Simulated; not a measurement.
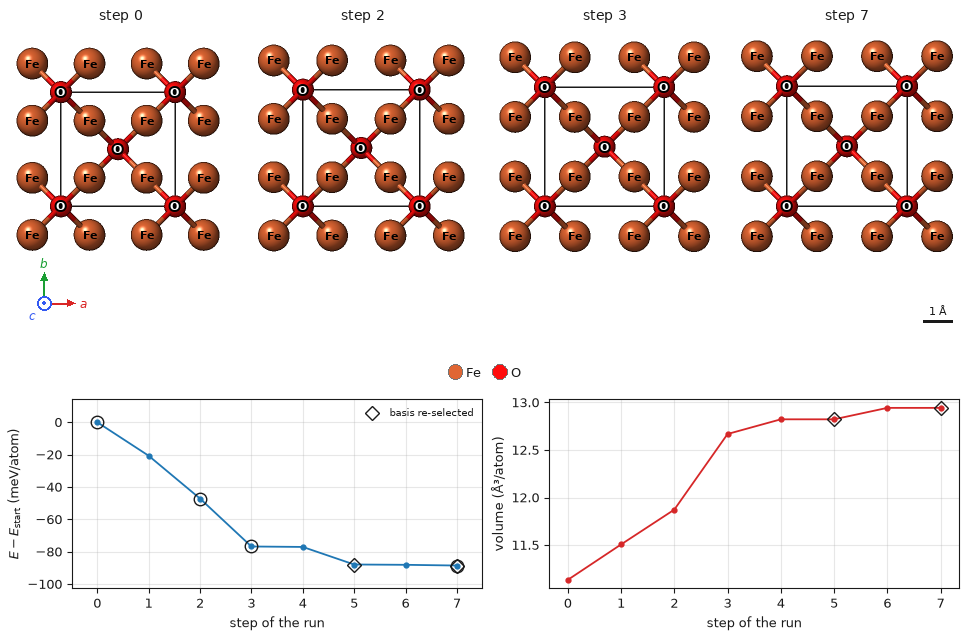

Frames of a relaxation of crystalline Fe2O (a generated structure, set up in Pn-3m) (coarse preliminary run), marked on the history of the run. Style: ball-and-stick. Shown: the cell of the calculation, along the c axis.

Computed with an electronic-structure code, DFT PBE, scalar-relativistic, plane waves, PAW. (plane-wave cutoff 420 eV; k-point mesh 4 × 4 × 4; occupations gaussian; smearing width 0.1 eV; collinear spin; cell and atoms relaxed; force threshold 0.04 eV/Å; at most 70 steps)

Q: Describe the path.

A: The atoms keep their places relative to the cell (all moves are under 0.005 Å). Cell: a = b = c 4.058 → 4.266 Å (+5.1 %). Volume +16.2 %. Among the contacts that change: Fe–O 1.757 → 1.847 Å. The space group stays Pn-3m (No. 224). Over 5 accepted moves (7 points after the start) the energy falls by 88.5 meV per atom. All forces vanish by symmetry, so only the cell relaxes. The pressure goes from 13.00 to 0.16 GPa. The SCF was repeated twice at an unchanged geometry on a basis and grid sized afresh for the cell, which shifted the energy by 10.9 meV per atom at most. The run may lie on a higher electronic state than the lowest, so the end point isn't shown to be the ground-state structure. Energy changes below include the shifts from bases selected anew. From step 0 to 2: volume +6.6 %, energy −47.2 meV per atom. From step 2 to 3: volume +6.7 %, energy −29.6 meV per atom. From step 3 to 7: volume +2.2 %, energy −11.8 meV per atom.

```json
{"step": "0", "E − E(0), meV/atom": "0.00", "pressure, GPa": "13.00", "volume, Å³/atom": "11.134", "note": ""}
{"step": "1", "E − E(0), meV/atom": "-20.69", "pressure, GPa": "6.24", "volume, Å³/atom": "11.506", "note": ""}
{"step": "2", "E − E(0), meV/atom": "-47.17", "pressure, GPa": "11.65", "volume, Å³/atom": "11.873", "note": ""}
{"step": "3", "E − E(0), meV/atom": "-76.78", "pressure, GPa": "1.56", "volume, Å³/atom": "12.668", "note": ""}
{"step": "4", "E − E(0), meV/atom": "-77.06", "pressure, GPa": "-0.07", "volume, Å³/atom": "12.823", "note": ""}
{"step": "5", "E − E(0), meV/atom": "-87.91", "pressure, GPa": "1.25", "volume, Å³/atom": "12.823", "note": "same geometry, new basis"}
{"step": "6", "E − E(0), meV/atom": "-88.10", "pressure, GPa": "0.17", "volume, Å³/atom": "12.943", "note": ""}
{"step": "7", "E − E(0), meV/atom": "-88.55", "pressure, GPa": "0.16", "volume, Å³/atom": "12.943", "note": "same geometry, new basis"}
```

Limits of the set-up: the k-point mesh may be coarse for a cell with partly filled bands.

Timing: the PBE cell relaxation behind this (6 atoms in its input) took 92 s on one thread of Arm Neoverse V2, with a peak memory of 0.56 GiB. Launch command: `dft run input.yaml --threads 1 --pin off --max-ram 2048MiB --backend cpu --events-out ev --progress --plain --runs-dir out`. The host was shared with other jobs. The program was a development build.
